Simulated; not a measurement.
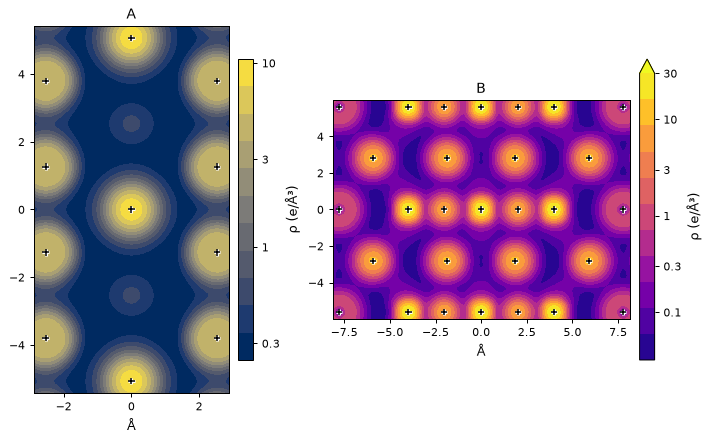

The valence charge density (pseudo) of 2 systems, each on a plane through atoms (crosses mark nuclei in the plane).

All numbers below come from DFT, PAW plane waves, r2SCAN.

System 1: Fe$_{3}$Pb$_{4}$BrO$_{8}$, the (11̄0) plane of the conventional cell. Space group P4/mmm; built by placing these elements on a known structure type; not relaxed (largest force 1.2 eV/Å); computed pressure about −13 GPa in this cell; computed without spin polarisation.

System 2: Nb$_{3}$Pb, the (001) plane of the conventional cell. Space group Pm-3n; built by placing these elements on a known structure type; computed pressure about 38 GPa in this cell.

```
Pb Nb
1.0
     5.06814    0.00000    0.00000
     0.00000    5.06814    0.00000
     0.00000    0.00000    5.06814
Pb Nb
2 6
Direct
  0.00000 0.00000 0.00000
  0.50000 0.50000 0.50000
  0.25000 0.00000 0.50000
  0.50000 0.75000 0.00000
  0.75000 0.00000 0.50000
  0.50000 0.25000 0.00000
  0.00000 0.50000 0.75000
  0.00000 0.50000 0.25000
```

**Match each panel to its system.**

Panel A is system 2, Nb$_{3}$Pb: the plane holds Pb and Nb. Nb–Nb (2.53 Å): the density is about 0.53 e/Å³ at the midpoint. Panel B is system 1, Fe$_{3}$Pb$_{4}$BrO$_{8}$: the plane holds Fe, Br, Pb and O. Fe–O (1.96 Å): the density is about 0.61 e/Å³ at the midpoint.

Timing: of two timed runs behind this (inputs of 8 to 16 atoms), the shorter took 1.9 min of wall time and the longer 5.4 min, on one thread of AMD EPYC 7R43 (Zen 3) or Intel Xeon Platinum 8259CL (Skylake/Cascade Lake). Launch command: `dft run input.yaml --threads 1 --pin off --max-ram 2560MiB --backend cpu --events-out ev --progress --plain --runs-dir out`. The hosts were shared, and the program was a development build.
